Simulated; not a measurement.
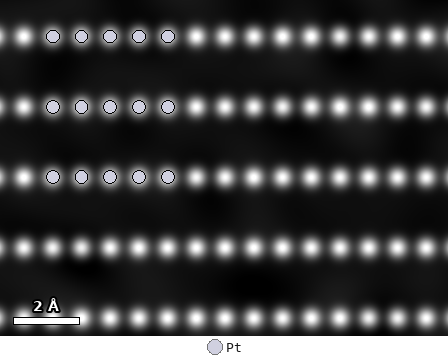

Dark-field STEM-like image of Pt (Im-3m, No. 229) along [211]. The image is simulated as a sum over atoms of Z^1.7, blurred by a 0.50 Å probe (no channelling). The speckle of an amorphous layer was added. Atomic positions: a calculation's starting geometry; the starting structure was generated, so it need not be a known form of this composition.

Coloured dots in one corner mark the columns of the model.

### What can be read from this image?

The columns repeat on a rectangular net of 0.90 × 2.20 Å (plane group p2mm). All columns are alike (Pt). The shortest distance between visible columns is 0.90 Å in projection. Along the beam the structure repeats every 7.62 Å (by the cell; the image doesn't show it).

Time and hardware: the PBE single point behind this took 0.23 s of wall time on 4 threads (processor not recorded). The program was a development build.
